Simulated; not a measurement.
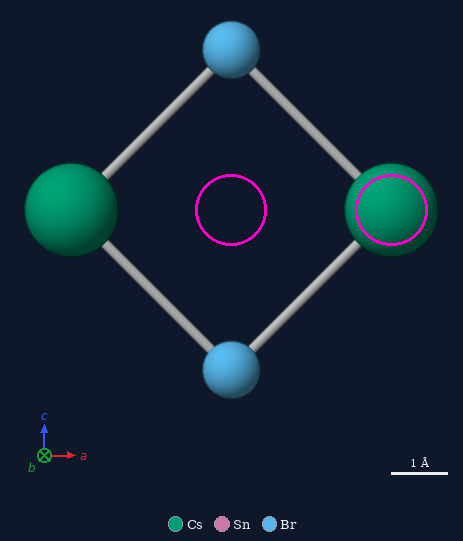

Perfect CsSnBr3. A ball-and-stick model of the atoms within 4.6 Å of one point, in a slice 5.0 Å thick across the line of sight, seen along the b axis.

These are results of DFT, PBEsol, PAW, plane waves, not measurements. (plane-wave cutoff 420 eV; k-point mesh 1 × 1 × 1; mesh shifted by (0.25, 0.25, 0.25); no spin polarisation) Fermi-Dirac smearing of 0.01 eV. The axes drawn are those of the host's conventional cell.

A caesium atom is replaced by tin and an extra caesium atom is put between the host's atoms (an interstitial), the two sites 2.9 Å apart at the ringed places, in charge state 0. The supercell has 40 sites, and the atoms are relaxed at the host's cell.

### Predict the relaxed surroundings of the defect.

The Sn atom ends with 4 Br at 2.83 to 3.31 Å, 1 Sn at 3.01 Å. The Cs atom starts at a place that has, in the undisturbed host, about 2 Cs at 2.87 to 2.88 Å, 4 Br at 2.87 to 2.88 Å around it and ends with 7 Br at 3.55 to 3.79 Å, 1 Sn at 3.57 Å. Of the host's atoms, a bromine atom moves furthest from its site, by 1.84 Å. The Sn atom itself moves about 2.42 Å from where it was put, the exact value depending on how a shift of the host is counted. The Cs atom itself moves about 1.74 Å from where it was put, the exact value depending on how a shift of the host is counted.

The relaxed defect, seen from the same direction:

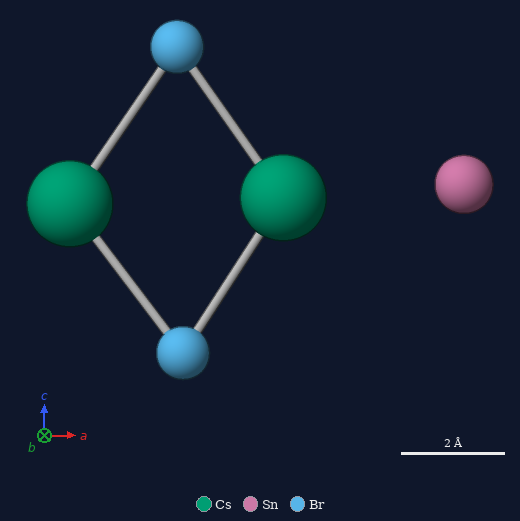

Run time: the PBEsol relaxation behind this (41 atoms in its input) needed 6.8 min (wall time) on 7 threads of Arm Neoverse V2. Command: `dft run in.yaml --threads 7 --pin off --max-ram 13300MiB --runs-dir r --events-out ev --progress --plain`. The machine was shared, and the program was a development build.
